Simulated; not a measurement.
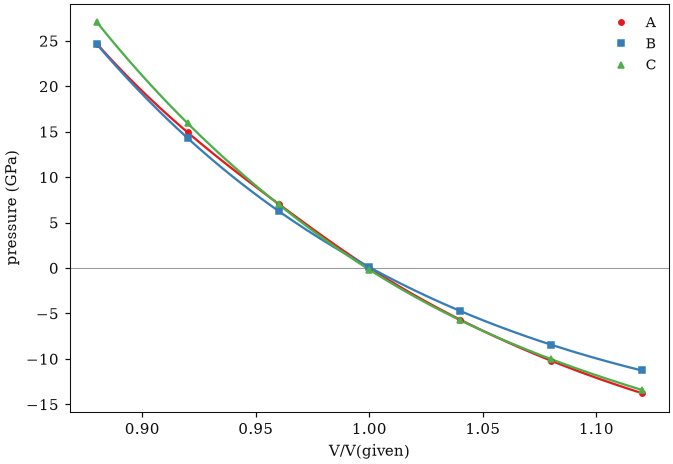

The plot gives the computed pressure against V/V(given), with one curve for each element, for Co, Ni and Pd (all in space group Pm-3m (No. 221)). The labels are replaced by letters.

Calculation: plane-wave DFT, scalar-relativistic PAW made under PBE with cores redone for the functional, no dispersion; the given relaxed cell is scaled uniformly, energy at zero smearing counts from the unscaled cell, pressure at the given Fermi-Dirac smearing is positive in compression. Level: r2SCAN, spin-polarised.

wave cutoff 500 eV; smearing width 0.05 eV.

Which letter stands for which compound?

A: Ni; B: Pd; C: Co.

Limits of the calculation: search for a lower magnetic state is off.

Time and hardware: 21 timed runs behind this (r2SCAN equation of state) needed 14 to 36 s of wall time each (median 21 s), on one thread of Intel Xeon Platinum 8259CL (Skylake/Cascade Lake). Shared hosts; development build.
